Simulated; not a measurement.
# The perfect armchair GaN nanoribbon (N = 10, H edges), part 2 of 3

What gap, if any, does the armchair GaN nanoribbon (N = 10, H edges) have, and how does it change under strain?

DFT PBE, plane waves, PAW; relaxation of a wire's period (the session's first sound run).

So far. Step 2 (Relaxing the period): The cell's length comes to 5.568 Å with spin left out.

### Step 3. The perfect wire

This step: DFT PBE, plane waves, PAW; bands of a perfect wire.

At the relaxed period the bands are computed along the axis; those that cross an energy going forward count the channels that a perfect wire would open there.

input.yaml reads:

```yaml
crystal:
  lattice:
    - [24.069, 0.0, 0.0]
    - [0.0, 7.0, 0.0]
    - [0.0, 0.0, 5.5680282045]
  atoms:
    - { symbol: Ga, position: [0.198718158, 0.5, 0.995838926] }
    - { symbol: Ga, position: [0.333065692, 0.5, 0.003116634] }
    - { symbol: Ga, position: [0.466521486, 0.5, 0.0028703] }
    - { symbol: Ga, position: [0.59986949, 0.5, 0.002903463] }
    - { symbol: Ga, position: [0.732923818, 0.5, 0.003841573] }
    - { symbol: "N", position: [0.202751961, 0.5, 0.3244872] }
    - { symbol: "N", position: [0.333501406, 0.5, 0.336080639] }
    - { symbol: "N", position: [0.466788021, 0.5, 0.336035791] }
    - { symbol: "N", position: [0.600213642, 0.5, 0.33614924] }
    - { symbol: "N", position: [0.733810152, 0.5, 0.336453198] }
    - { symbol: H, position: [0.857615331, 0.5, 0.358712433] }
    - { symbol: H, position: [0.16631495, 0.5, 0.417564655] }
    - { symbol: Ga, position: [0.267076182, 0.5, 0.503841573] }
    - { symbol: Ga, position: [0.40013051, 0.5, 0.502903463] }
    - { symbol: Ga, position: [0.533478514, 0.5, 0.5028703] }
    - { symbol: Ga, position: [0.666934308, 0.5, 0.503116634] }
    - { symbol: Ga, position: [0.801281842, 0.5, 0.495838926] }
    - { symbol: "N", position: [0.266189848, 0.5, 0.836453198] }
    - { symbol: "N", position: [0.399786358, 0.5, 0.83614924] }
    - { symbol: "N", position: [0.533211979, 0.5, 0.836035791] }
    - { symbol: "N", position: [0.666498594, 0.5, 0.836080639] }
    - { symbol: "N", position: [0.797248039, 0.5, 0.8244872] }
    - { symbol: H, position: [0.142384669, 0.5, 0.858712433] }
    - { symbol: H, position: [0.83368505, 0.5, 0.917564655] }
kpoints:
  mp_grid: { grid: [1, 1, 15] }
  band_path: { path: ["Γ", Z], npoints: 90 }
scf:
  occupations: { method: fermi_dirac, width: 0.05 }
hamiltonian:
  xc: pbe
output:
  dos: { e_range: [-5, 4] }
  write_potential: true
  write_density: true
  volumetric_format: npy
```

Launch:

```bash
$ dft run input.yaml --threads 4 --pin off --max-ram 16384MiB --backend cpu --events-out ev --progress --plain --runs-dir out
```

Numbers of over 12 decimals in the logs are rounded to 6 here.

What it wrote:

```text
[...]
Crystal: 24 atoms, lattice volume = 938.118 Å³
Basis set: ecut = 420 eV, 18289 PW (Γ)
Bands: 116, of which v1, the nominal top of the filled ones, is band 92 counted from 1 (91 counted from 0)
Symmetry: 4 space group operations
[...]
k-points: 8 of 15 (time reversal used)
[...]
SCF iter   1: F=—  HF=-41735.279833 eV  |F-HF|=—  |Δ(HF+E_count)|=         —  Δρ=2.22e-3  dr2=3.80e-2  ethr=1.77e-3  ⟨swp⟩=6.0  Hψ=3990  notcnv=0  defer=9
[...]
SCF iter   8: F=-41735.302475 eV  HF=-41735.302475 eV  |F-HF|=2.82e-8  |Δ(HF+E_count)|=   4.72e-7  Δρ=2.31e-6  dr2=5.06e-8  ethr=5.43e-11  ⟨swp⟩=10.9  Hψ=3952  notcnv=0
SCF 1 converged in 8 iterations: F = -41735.302475 eV  dr2 = 5.06e-8
[...]
NSCF: frozen V_eff on 91 k-points
WARN: The output density's exchange-correlation potential varies sharply where the density is thin. Do not read a vacuum level from v_tot or v_xc, or from such a field of the output density. On a cell that repeats whose density bears no net charge and no dipole along the vacuum's axis use v_es (v_loc + v_h of the components); under efield.dipole_correction with no amplitude use v_es + v_field, which holds any externa [...]
SCF converged after 8 iterations
Free energy (F): -41735.302475 eV
[...]
Internal energy: -41735.302475 eV  (E = F + TS)
E sigma→0 (E₀):  -41735.302475 eV
Fermi energy:    -0.459588 eV
[...]
--- Band table (eV; the first three rows and the last of 8) ---
  k-point 0: bands = [... 88 lower, -1.8847, -1.8301, -1.7026, -1.6799, 0.7021, 1.4108, 2.1882, 2.8276, ... 20 higher]
  k-point 1: bands = [... 88 lower, -1.8876, -1.8620, -1.7268, -1.6940, 0.7617, 1.4369, 2.1941, 2.8266, ... 20 higher]
  k-point 2: bands = [... 88 lower, -1.9537, -1.8971, -1.7960, -1.7352, 0.9231, 1.5161, 2.2153, 2.8199, ... 20 higher]
  k-point 7: bands = [... 88 lower, -2.3707, -2.2489, -2.0705, -2.0247, 2.2801, 2.5379, 2.6007, 2.7378, ... 20 higher]
```

It took 5 min on 4 threads of Arm Neoverse V1, shared host; peak memory 5.5 GiB; 20 min of CPU time.

In the SCF lines HF is the Harris–Foulkes energy and dr2 the Hartree energy of the density residual, in eV; the loop may stop once dr2 is under the threshold and the program's other checks hold. Hψ counts applications of the Hamiltonian.

Numbers from this step:

| Item | Value |
| --- | --- |
| band gap | 2.382 eV |

The electronic bands at the labelled points (eV, zero at the Fermi level; v1 is the highest filled band, c1 the lowest empty one):

| point | v4 | v3 | v2 | v1 | c1 | c2 | c3 | c4 |
| --- | --- | --- | --- | --- | --- | --- | --- | --- |
| Γ | -1.43 | -1.37 | -1.24 | -1.22 | 1.16 | 1.87 | 2.65 | 3.29 |
| Z | -1.85 | -1.85 | -1.59 | -1.59 | 2.88 | 2.88 | 3.14 | 3.14 |

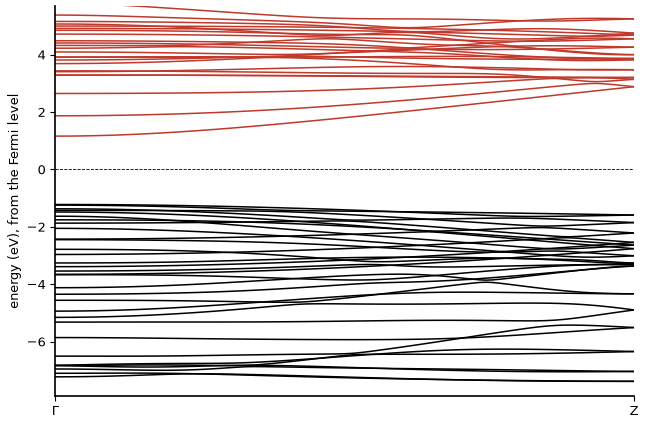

Electronic bands along the path; lines of filled and empty bands in two colours.

The gap is 2.38 eV, with spin left out.

On this path the gap is direct, 2.38 eV, with the valence top at Γ and the conduction bottom at Γ.

### Step 4. Strain along the wire, period over the relaxed period 0.96, k-mesh 1×1×12

This step: DFT PBE, plane waves, PAW; relaxation at a fixed period.

The period is set to 0.96 times the relaxed one and the atoms relax within it: strain changes bond lengths and angles, which shifts the bands against each other. Against the first PBE run of this kind, the mesh along the wire has 12 points against 15.

The cell differs from the one that the last finished run ended in (c 5.568 → 5.345 Å).

Edit input.yaml of step 3 so:

```diff
@@ -4,3 +4,3 @@
     - [0.0, 7.0, 0.0]
-    - [0.0, 0.0, 5.5680282045]
+    - [0.0, 0.0, 5.3453070763]
   atoms:
@@ -31,3 +31,3 @@
 kpoints:
-  mp_grid: { grid: [1, 1, 15] }
+  mp_grid: { grid: [1, 1, 12] }
   band_path: { path: ["Γ", Z], npoints: 90 }
@@ -37,6 +37,6 @@
   xc: pbe
+relax:
+  max_steps: 40
+  f_tol: 0.02
 output:
-  dos: { e_range: [-5, 4] }
-  write_potential: true
-  write_density: true
-  volumetric_format: npy
+  stress: true
```

What it wrote:

```text
Warning: output.stress: scf.convergence.dr2_threshold = 1e-7 eV (the SCF's general default) is looser than the 2.4e-9 eV advised for a printed stress (1e-10 eV for each atom of the cell: 24). What an SCF threshold leaves in a stress goes as its square root, and in the free energy as the threshold itself, and one threshold admits the most on a small cell: [figures from the program's tests cut] Every solve of this run  [...]
[...]
Crystal: 24 atoms, lattice volume = 900.593 Å³
Basis set: ecut = 420 eV, 17575 PW (Γ), exchange–correlation on 324×96×72 points (8 copies of the dense FFT grid, shifted against one another)
Bands: 116, of which v1, the nominal top of the filled ones, is band 92 counted from 1 (91 counted from 0)
Symmetry: 4 space group operations
[...]
k-points: 7 of 12 (time reversal used)
[...]
SCF iter   1: F=—  HF=-41734.473410 eV  |F-HF|=—  |Δ(HF+E_count)|=         —  Δρ=2.22e-3  dr2=3.47e-2  ethr=1.77e-3  ⟨swp⟩=6.0  Hψ=3492  notcnv=0  defer=14
[...]
SCF iter   6: F=-41734.503182 eV  HF=-41734.503181 eV  |F-HF|=8.22e-7  |Δ(HF+E_count)|=   1.13e-5  Δρ=2.41e-5  dr2=5.66e-6  ethr=5.43e-9  ⟨swp⟩=5.0  Hψ=2865  notcnv=0
SCF 1 converged in 6 iterations: F = -41734.503182 eV  dr2 = 5.66e-6
[...]
relax step   1: F+E_penalty+E_count = -41734.50318217 eV  Δ(F+E_penalty+E_count) = +0.000e0 eV  max|allowed force component| = 1.298e0 eV/Å  Δτ_max = 0.0000 Å  (6 SCF iters, dr2 threshold 1.00e-5 eV, accepted)
[...]
SCF iter   6: F=-41734.763188 eV  HF=-41734.763194 eV  |F-HF|=6.53e-6  |Δ(HF+E_count)|=   3.61e-6  Δρ=4.10e-5  dr2=1.48e-5  ethr=5.43e-8  ⟨swp⟩=3.0  Hψ=2578  notcnv=0
SCF 2 converged in 6 iterations: F = -41734.763188 eV  dr2 = 1.48e-5
relax step   2: F+E_penalty+E_count = -41734.76318785 eV  Δ(F+E_penalty+E_count) = -2.600e-1 eV  max|allowed force component| = 6.408e-1 eV/Å  Δτ_max = 0.0932 Å  (6 SCF iters, dr2 threshold 1.00e-4 eV, accepted)
SCF iter   1: F=—  HF=-41734.933203 eV  |F-HF|=—  |Δ(HF+E_count)|=         —  Δρ=5.92e-3  dr2=1.99e-1  ethr=1.12e-3  ⟨swp⟩=4.1  Hψ=1984  notcnv=0  defer=97
[...]
SCF iter   6: F=-41734.878169 eV  HF=-41734.878176 eV  |F-HF|=7.53e-6  |Δ(HF+E_count)|=   6.75e-6  Δρ=3.84e-5  dr2=1.32e-5  ethr=1.39e-8  ⟨swp⟩=5.0  Hψ=2873  notcnv=0
SCF 3 converged in 6 iterations: F = -41734.878169 eV  dr2 = 1.32e-5
[...]
relax step   3: F+E_penalty+E_count = -41734.87816866 eV  Δ(F+E_penalty+E_count) = -1.150e-1 eV  max|allowed force component| = 1.397e-1 eV/Å  Δτ_max = 0.0712 Å  (6 SCF iters, dr2 threshold 2.57e-5 eV, accepted)
[...]
relax step   4: F+E_penalty+E_count = -41734.87847231 eV  Δ(F+E_penalty+E_count) = -3.037e-4 eV  max|allowed force component| = 1.210e-1 eV/Å  Δτ_max = 0.0231 Å  (6 SCF iters, dr2 threshold 1.22e-6 eV, accepted)
[...]
relax step   5: F+E_penalty+E_count = -41734.88013079 eV  Δ(F+E_penalty+E_count) = -1.658e-3 eV  max|allowed force component| = 1.271e-2 eV/Å  Δτ_max = 0.0165 Å  (6 SCF iters, dr2 threshold 9.15e-7 eV, accepted)
[...]
SCF iter   3: F=-41734.880131 eV  HF=-41734.880131 eV  |F-HF|=4.96e-9  |Δ(HF+E_count)|=   7.27e-9  Δρ=1.14e-6  dr2=9.65e-9  ethr=1.82e-11  ⟨swp⟩=2.0  Hψ=2563  notcnv=0
SCF 6 converged in 3 iterations: F = -41734.880131 eV  dr2 = 9.65e-9
relax step   6: F+E_penalty+E_count = -41734.88013084 eV  Δ(F+E_penalty+E_count) = -4.526e-8 eV  max|allowed force component| = 1.259e-2 eV/Å  Δτ_max = 0.0000 Å  (3 SCF iters, accepted)
[...]
the band table was solved once a step of the walk had ended and its energy, with any forces and stress, was formed, with the checks that follow a solve (4214 applications of the Hamiltonian). They found nothing against the state; the energy, forces and stress were not computed again (output.eigenvalues in the input reference)
[...]
SCF converged after 3 iterations
Free energy (F): -41734.880131 eV
[...]
Internal energy: -41734.880131 eV  (E = F + TS)
E sigma→0 (E₀):  -41734.880131 eV
Fermi energy:    -0.231326 eV
[...]
--- Forces (eV/Å), atoms counted from 1 ---
  atom   1  Ga    -0.00991279     0.00000000    -0.00136983
  atom   2  Ga    -0.00560042     0.00000000     0.00064912
  atom   3  Ga    -0.00012612     0.00000000     0.00038669
  atom   4  Ga    -0.00039728     0.00000000     0.00142412
  atom   5  Ga     0.01232974     0.00000000    -0.00193581
  atom   6  N      0.01136636     0.00000000    -0.00503545
  atom   7  N      0.00005775     0.00000000    -0.00200036
  atom   8  N     -0.00061799     0.00000000    -0.00019969
  atom   9  N     -0.00105574     0.00000000     0.00018590
  atom  10  N     -0.01258633     0.00000000     0.00973109
  atom  11  H      0.00405463     0.00000000    -0.00114568
  atom  12  H      0.00411218     0.00000000    -0.00066762
  atom  13  Ga    -0.01232974     0.00000000    -0.00193581
  atom  14  Ga     0.00039728     0.00000000     0.00142412
  atom  15  Ga     0.00012612     0.00000000     0.00038669
  atom  16  Ga     0.00560042     0.00000000     0.00064912
  atom  17  Ga     0.00991279     0.00000000    -0.00136983
  atom  18  N      0.01258633     0.00000000     0.00973109
  atom  19  N      0.00105574     0.00000000     0.00018590
  atom  20  N      0.00061799     0.00000000    -0.00019969
  atom  21  N     -0.00005775     0.00000000    -0.00200036
  atom  22  N     -0.01136636     0.00000000    -0.00503545
  atom  23  H     -0.00405463     0.00000000    -0.00114568
  atom  24  H     -0.00411218     0.00000000    -0.00066762
  max |Σ_I F_I| component: 4.49e-5 eV/Å
--- Stress (GPa, compression-positive) ---
        0.002318       0.000000       0.000000
        0.000000       0.258523       0.000000
        0.000000       0.000000       3.587068
  P = ⅓ Tr σ = 1.2826 GPa (12.826 kbar)
--- Band table (eV; the first three rows and the last of 7) ---
  k-point 0: bands = [... 88 lower, -1.6077, -1.6062, -1.5240, -1.5045, 0.9846, 1.6766, 2.4306, 3.0267, ... 20 higher]
  k-point 1: bands = [... 88 lower, -1.7136, -1.6581, -1.5459, -1.5440, 1.0706, 1.7136, 2.4428, 3.0146, ... 20 higher]
  k-point 2: bands = [... 88 lower, -1.8054, -1.7909, -1.6565, -1.6099, 1.2944, 1.8289, 2.4861, 2.9755, ... 20 higher]
  k-point 6: bands = [... 88 lower, -2.1833, -2.1833, -1.9322, -1.9322, 2.6230, 2.6230, 2.8355, 2.8355, ... 20 higher]
--- Relaxed structure (6 steps of the walk, 6 accepted, 0 SCFs on fresh bases) ---
  F+E_penalty+E_count = -41734.88013084 eV   max|allowed force component| = 1.259e-2 eV/Å
  atoms:
    - { symbol: Ga, position: [0.192355, 0.5, 0.990620] }
    - { symbol: Ga, position: [0.329725, 0.5, -0.00177748] }
    - { symbol: Ga, position: [0.465814, 0.5, -0.0017221] }
    - { symbol: Ga, position: [0.601721, 0.5, -0.00163305] }
    - { symbol: Ga, position: [0.737284, 0.5, -0.000873113] }
    - { symbol: N, position: [0.196355, 0.5, 0.330166] }
    - { symbol: N, position: [0.330384, 0.5, 0.340466] }
    - { symbol: N, position: [0.466202, 0.5, 0.340556] }
    - { symbol: N, position: [0.602200, 0.5, 0.340697] }
    - { symbol: N, position: [0.738547, 0.5, 0.341719] }
    - { symbol: H, position: [0.862809, 0.5, 0.340116] }
    - { symbol: H, position: [0.161185, 0.5, 0.435719] }
    - { symbol: Ga, position: [0.262716, 0.5, 0.499127] }
    - { symbol: Ga, position: [0.398279, 0.5, 0.498367] }
    - { symbol: Ga, position: [0.534186, 0.5, 0.498278] }
    - { symbol: Ga, position: [0.670275, 0.5, 0.498223] }
    - { symbol: Ga, position: [0.807645, 0.5, 0.490620] }
    - { symbol: N, position: [0.261453, 0.5, 0.841719] }
    - { symbol: N, position: [0.397800, 0.5, 0.840697] }
    - { symbol: N, position: [0.533798, 0.5, 0.840556] }
    - { symbol: N, position: [0.669616, 0.5, 0.840466] }
    - { symbol: N, position: [0.803645, 0.5, 0.830166] }
    - { symbol: H, position: [0.137191, 0.5, 0.840116] }
    - { symbol: H, position: [0.838815, 0.5, 0.935719] }
```

The job ended after 5.9 min (4 threads; peak memory 5.4 GiB).

Step by step:

| step | energy less that of the first step (eV) | largest force component (eV/Å) |
| --- | --- | --- |
| 1 | 0.0000 | 1.2976 |
| 2 | -0.2600 | 0.6408 |
| 3 | -0.3750 | 0.1397 |
| 4 | -0.3753 | 0.1210 |
| 5 | -0.3769 | 0.0127 |
| 6 | -0.3769 | 0.0126 |

Forces are held to the 4 operations that the run works with; a distortion that breaks them can't arise in this run.

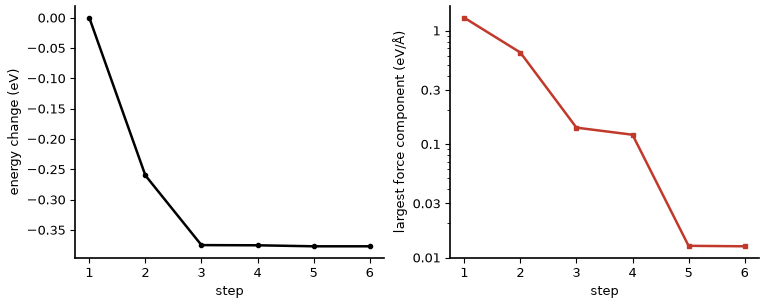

Energy and largest force along the relaxation.

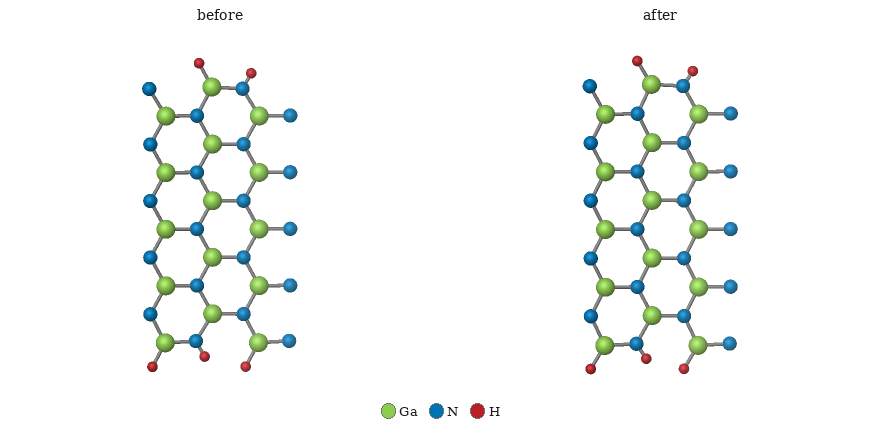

The structure before and after the relaxation, drawn at the same scale.

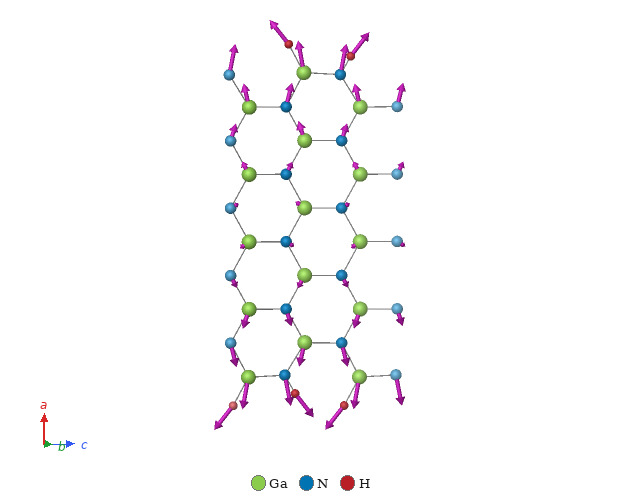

Displacements in the relaxation, exaggerated; the longest in the cell stands for 0.16 Å. Some periodic images of atoms are drawn too.

The atoms that moved most (Å):

| atom | dx | dy | dz | length |
| --- | --- | --- | --- | --- |
| H11 | 0.125 | 0.000 | -0.099 | 0.160 |
| H23 | -0.125 | 0.000 | -0.099 | 0.160 |
| H12 | -0.123 | 0.000 | 0.097 | 0.157 |
| H24 | 0.123 | 0.000 | 0.097 | 0.157 |
| N6 | -0.154 | 0.000 | 0.030 | 0.157 |
| N22 | 0.154 | 0.000 | 0.030 | 0.157 |
| Ga1 | -0.153 | 0.000 | -0.028 | 0.156 |
| Ga17 | 0.153 | 0.000 | -0.028 | 0.156 |

Final coordinates:

```cif
data_structure
_symmetry_space_group_name_H-M 'P 1'
_symmetry_Int_Tables_number 1
_cell_length_a 24.0690
_cell_length_b 7.0000
_cell_length_c 5.3453
_cell_angle_alpha 90.000
_cell_angle_beta 90.000
_cell_angle_gamma 90.000
_cell_volume 900.59
loop_
_atom_site_label
_atom_site_type_symbol
_atom_site_fract_x
_atom_site_fract_y
_atom_site_fract_z
_atom_site_occupancy
Ga1 Ga 0.19235 0.50000 0.99062 1
Ga2 Ga 0.32973 0.50000 0.99822 1
Ga3 Ga 0.46581 0.50000 0.99828 1
Ga4 Ga 0.60172 0.50000 0.99837 1
Ga5 Ga 0.73728 0.50000 0.99913 1
N6 N 0.19636 0.50000 0.33017 1
N7 N 0.33038 0.50000 0.34047 1
N8 N 0.46620 0.50000 0.34056 1
N9 N 0.60220 0.50000 0.34070 1
N10 N 0.73855 0.50000 0.34172 1
H11 H 0.86281 0.50000 0.34012 1
H12 H 0.16119 0.50000 0.43572 1
Ga13 Ga 0.26272 0.50000 0.49913 1
Ga14 Ga 0.39828 0.50000 0.49837 1
Ga15 Ga 0.53419 0.50000 0.49828 1
Ga16 Ga 0.67027 0.50000 0.49822 1
Ga17 Ga 0.80765 0.50000 0.49062 1
N18 N 0.26145 0.50000 0.84172 1
N19 N 0.39780 0.50000 0.84070 1
N20 N 0.53380 0.50000 0.84056 1
N21 N 0.66962 0.50000 0.84047 1
N22 N 0.80364 0.50000 0.83017 1
H23 H 0.13719 0.50000 0.84012 1
H24 H 0.83881 0.50000 0.93572 1
```

Numbers from this step:

```yaml
band_gap: 2.489 eV
```

The electronic bands at the labelled points (eV, zero at the Fermi level; v1 is the highest filled band, c1 the lowest empty one):

| point | v4 | v3 | v2 | v1 | c1 | c2 | c3 | c4 |
| --- | --- | --- | --- | --- | --- | --- | --- | --- |
| Γ | -1.38 | -1.37 | -1.29 | -1.27 | 1.22 | 1.91 | 2.66 | 3.26 |
| Z | -1.95 | -1.95 | -1.70 | -1.70 | 2.85 | 2.85 | 3.07 | 3.07 |

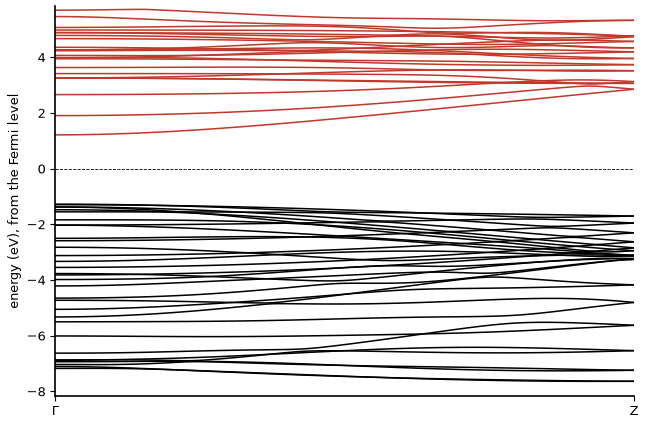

Electronic bands along the path; lines of filled and empty bands in two colours.

The gap is 2.49 eV, against 2.38 eV under PBE at the relaxed period.

(Continued in part 3 of 3.)

[Logs are printed without paths, hosts, clocks, repeated set-up lines and the standing remarks that a program may print on its own settings, such as how far it seeks lower states.]

[Hosts, paths, dates, database ids (printed as entryN), source tags and the programs' standing remarks are cut or masked in the printed files.]
